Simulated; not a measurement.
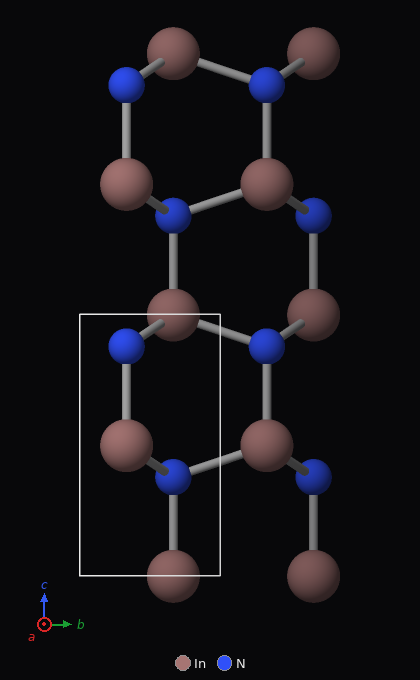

The picture looks along a close-packed row of the hexagonal mesh; c points upwards. Every atom sits on one of the three columns of the mesh; call them A, B, C in the order in which they first turn up. The sequence starts with the first layer at or above the cell's origin.

System InN; source of the atomic positions: the end point of a relaxation with DFT, r2SCAN, plane waves, PAW; the starting structure was generated, so it need not be a known form of this composition.

### Give the sequence of layers in one repeat, with element and column.

In(A) – N(A) – In(B) – N(B) (four layers in 5.72 Å).

### How are the N layers alone stacked?

N layers alone: AB, the hexagonal close-packed type.

### Which positions between or in the N layers do the other atoms fill?

In: two tetrahedral sites in each hexagonal cell.

### What short polytype symbol fits?

Polytype symbol 2H, the symbol of a tetrahedral polytype (number of double layers in the repeat and lattice).

Run time: the r2SCAN relaxation behind this (4 atoms in its input) took 11 s of wall time on 4 threads of Intel Xeon Platinum 8488C (Sapphire Rapids), with a peak memory of 0.58 GiB. The host was shared, and the program was a development build.
